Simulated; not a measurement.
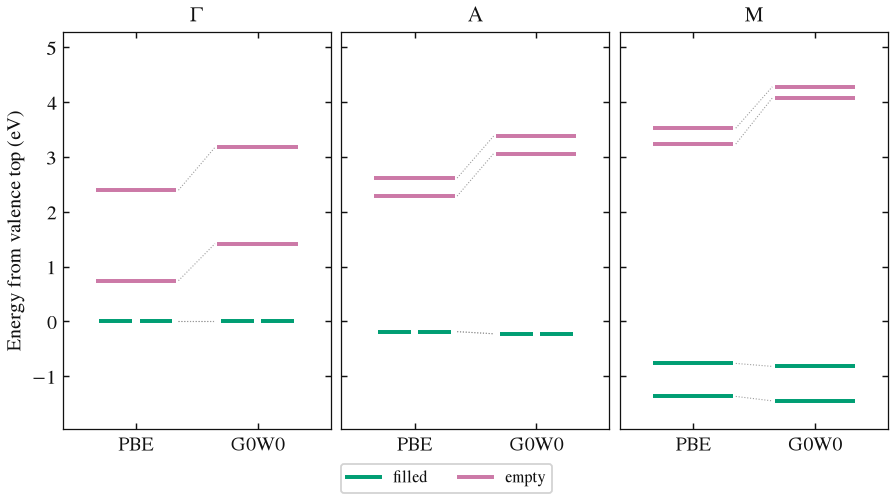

Levels at Γ, A and M in PBE and in G0W0, each set counted from its own valence top.

System: Cd2SeS (ordered alloy on wurtzite lattice), space group P3m1, 4 atoms in the cell, relaxed with r2SCAN; a = 4.251 Å, c = 6.929 Å (hexagonal axes). Starting point: PBE, built-in PAW set, no spin polarisation, no spin-orbit coupling, 6×6×2 k mesh, 420 eV cutoff, fixed occupations. Many-body step: G0W0 with empty bands 323, screening cutoff 120 eV and frequency treatment contour deformation.

By how much does the gap open?

Over the k points that were corrected, the smallest gap goes from 0.75 eV in PBE (direct at Γ) to 1.42 eV in G0W0 (direct at Γ), a change of +0.67 eV (+91 %).

Is the correction a rigid shift of the empty levels?

Counted from the valence top, the lowest empty level moves by +0.67 eV at Γ, +0.77 eV at A and +0.84 eV at M; over the 9 points that were corrected the shifts run from +0.67 to +0.86 eV: a spread of 0.19 eV on a mean of 0.78 eV, so one scissor shift describes this level only roughly. Only two empty levels a point were corrected, so a higher one could drop under them. The top filled level also moves against the valence top, by −0.09 eV at L.

What are the quasiparticle weights at the band edges?

The quasiparticle weight (renormalisation factor) lies between 0.72 and 0.76 for the top filled and first empty levels.

| k point | PBE direct gap (eV) | G0W0 direct gap (eV) |
| --- | --- | --- |
| Γ | 0.75 | 1.42 |
| A | 2.47 | 3.29 |
| M | 4.00 | 4.90 |

The k mesh is coarse (spacing up to 0.45 Å⁻¹), so the values aren't converged. The filled d shell of Cd makes GW gaps converge slowly, so they lie under their value at the basis limit. The GW screening of so narrow a gap isn't settled on this k mesh. Spin-orbit coupling is left out, which matters for Se. The cell was built by a generator and needn't be a form met in nature. Bands, cutoffs and mesh are finite, so these values aren't at the basis limit.

Time and hardware: the run behind this (4 atoms in its input) took 14 min of wall time on 2 threads of Arm Neoverse V1, with a peak memory of 1.1 GiB. Command: `dft run input.yaml --threads 2 --pin off --max-ram 2211MiB --backend cpu --events-out ev --progress --plain --runs-dir out`. The host was shared, so the time is rough. The program was a development build.
